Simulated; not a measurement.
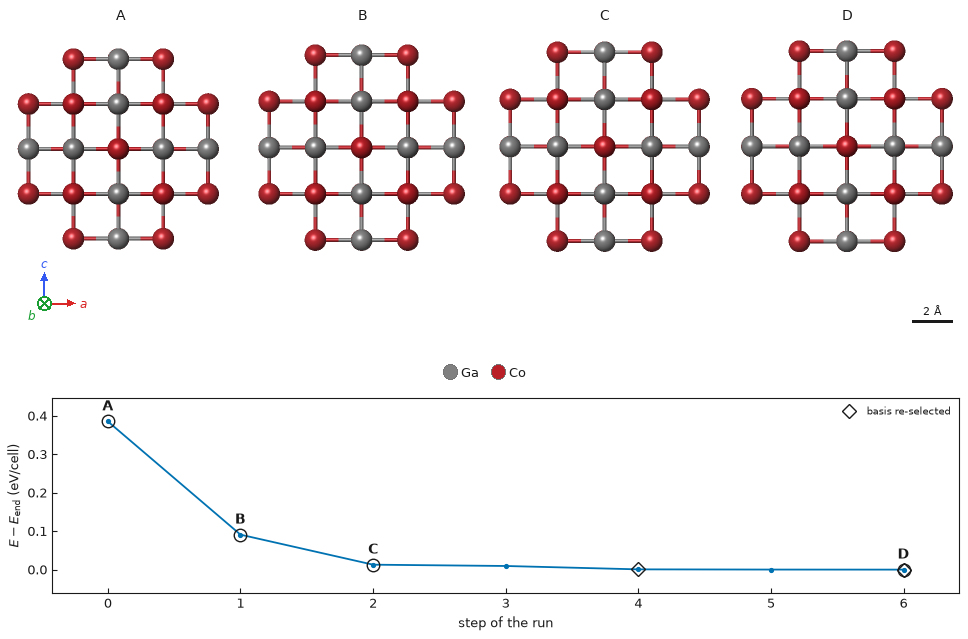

Frames of a relaxation of crystalline GaCo (built on the rock salt_225 type) (coarse preliminary run), marked on the history of the run. The picture is a ball-and-stick view of the conventional cell (4 times the calculation's cell), seen along the b axis. Lengths and directions refer to the drawn axes.

Case: rock salt type (Fm-3m, No. 225).

Level of theory: DFT PBE, scalar-relativistic, plane waves, PAW.

The input:
```yaml
crystal:
  lattice:
    - [0.0, 2.2664224478, 2.2664224478]
    - [2.2664224478, 0.0, 2.2664224478]
    - [2.2664224478, 2.2664224478, 0.0]
  atoms:
    - { symbol: Ga, position: [0.0, 0.0, 0.0] }
    - { symbol: Co, position: [0.5, 0.5, 0.5] }
basis:
  ecutwfc: 420
kpoints:
  mp_grid: { grid: [6, 6, 6] }
hamiltonian:
  xc: pbe
scf:
  occupations: { method: gaussian, width: 0.1 }
  lower_state_search: "off"
output:
  forces: true
  stress: true
  eigenvalues: true
relax:
  adjacent_minimum: "off"
  f_tol: 0.04
  max_steps: 70
  cell: { stress_tol: 0.4 }
```

Run as
```bash
dft run input.yaml --threads 1 --pin off --max-ram 2560MiB --backend cpu --events-out ev --progress --plain --runs-dir out
```

Describe the path.

Over 4 accepted moves (6 points after the start) the energy falls by 0.385 eV per cell of the calculation. All forces vanish by symmetry, so only the cell relaxes. The pressure goes from 32.97 to 0.11 GPa. At 2 points the geometry stayed and the basis and grid were re-selected for the new cell (energy shift of 8.8 meV per cell of the calculation at most each time). The atoms keep their places relative to the cell (all moves are under 0.005 Å). Cell: a = b = c 4.533 → 4.801 Å (+5.9 %). Volume +18.8 %. Among the contacts that change: Ga1–Co2 2.266 → 2.401 Å. The space group stays Fm-3m (No. 225). Energy changes below include the shifts from bases selected anew. From step 0 to 1: volume +9.1 %, energy −0.294 eV per cell of the calculation. From step 1 to 2: volume +6.5 %, energy −78.1 meV per cell of the calculation. From step 2 to 6: volume +2.3 %, energy −12.8 meV per cell of the calculation.

Timing: the PBE cell relaxation behind this (2 atoms in its input) needed 6.1 s of wall time on one thread of Arm Neoverse V1, with a peak memory of 0.29 GiB. The host was shared, so the time is rough. The program was a development build.
